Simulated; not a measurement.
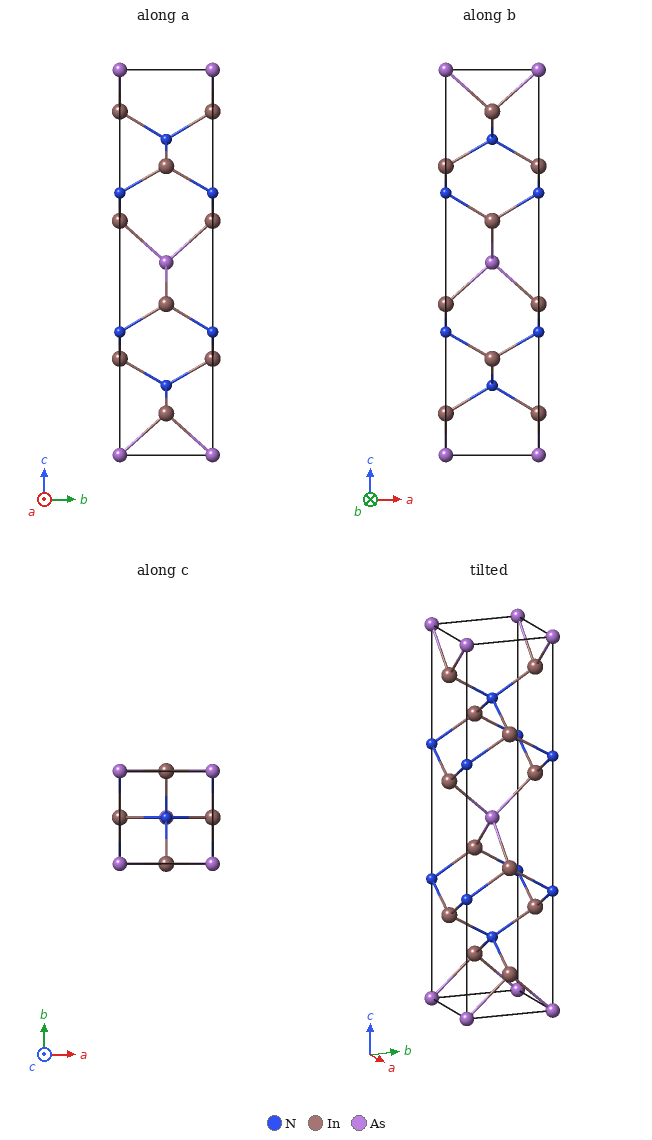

Ball-and-stick representation of a periodic structure, projected along the a axis, along the b axis, along the c axis and slightly off an axis. Thin lines show the conventional unit cell, with boundary atoms drawn in all their periodic places.

Lattice parameters: a = 3.816 Å, b = 3.816 Å, c = 15.837 Å, α = 90.00°, β = 90.00°, γ = 90.00°. Put a along x and b in the xy plane.

Q: Convert the drawing into a POSCAR file, with free fractional coordinates to two decimals.

A:
```
N In As
1.0
     3.816    0.000    0.000
     0.000    3.816    0.000
     0.000    0.000   15.837
N In As
4 6 2
Direct
  0.50 0.50 0.18
  0.00 0.00 0.32
  0.00 0.00 0.68
  0.50 0.50 0.82
  0.50 0.00 0.25
  0.00 0.50 0.39
  0.00 0.50 0.11
  0.00 0.50 0.75
  0.50 0.00 0.89
  0.50 0.00 0.61
  0.00 0.00 0.00
  0.50 0.50 0.50
```

Provenance: a structure type filled with these elements by a generator (whether the compound takes this form wasn't checked). Earlier steps of the study may have refined or changed the cell and positions. It was run through an electronic-structure code as a DFT input.
